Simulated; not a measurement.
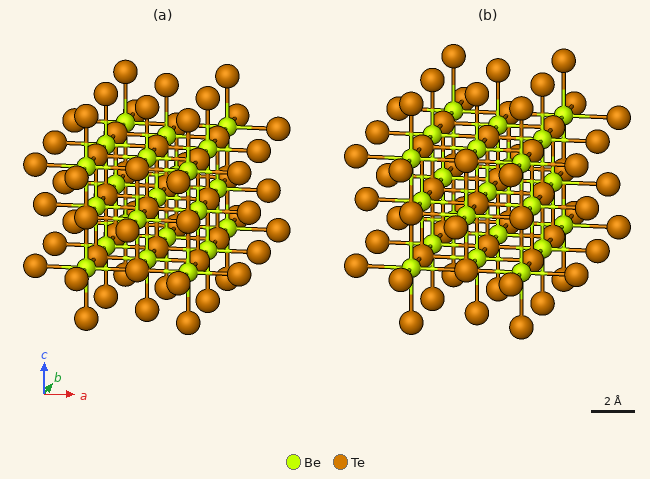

The structure of a crystal of BeTe (built on the rocksalt type) before (left) and after (right) a relaxation, at one scale.

A ball-and-stick model of the conventional cell (4 times the calculation's cell), repeated 1 × 2 × 1 with one cell outlined, seen slightly off an axis. Lengths and directions refer to the drawn axes.

Method: DFT, PBEsol, plane waves, PAW. Settings: plane-wave cutoff 420 eV; k-point mesh 8 × 8 × 8; occupations fermi dirac; smearing width 0.03 eV; no spin polarisation; cell and atoms relaxed; force threshold 0.01 eV/Å; at most 120 steps.

Q: Summarise the run.

A: The atoms keep their places relative to the cell (all moves are under 0.005 Å). Cell: a = b = c 4.906 → 5.299 Å (+8.0 %). Volume +26.1 %. Among the contacts that change: Be–Te 2.453 → 2.650 Å. The space group stays Fm-3m (No. 225). The energy falls by 267 meV per atom in 5 accepted moves (7 points after the start). All forces vanish by symmetry, so only the cell relaxes. Pressure: 27.04 GPa at the start and 0.00 GPa at the end. The SCF was repeated twice at an unchanged geometry on a basis and grid sized afresh for the cell, which shifted the energy by 1.1 meV per atom at most. The run took 3 s on 2 threads of AMD EPYC 7R13 Processor (Zen 3), with other jobs on the host, peak memory 0.53 GiB.
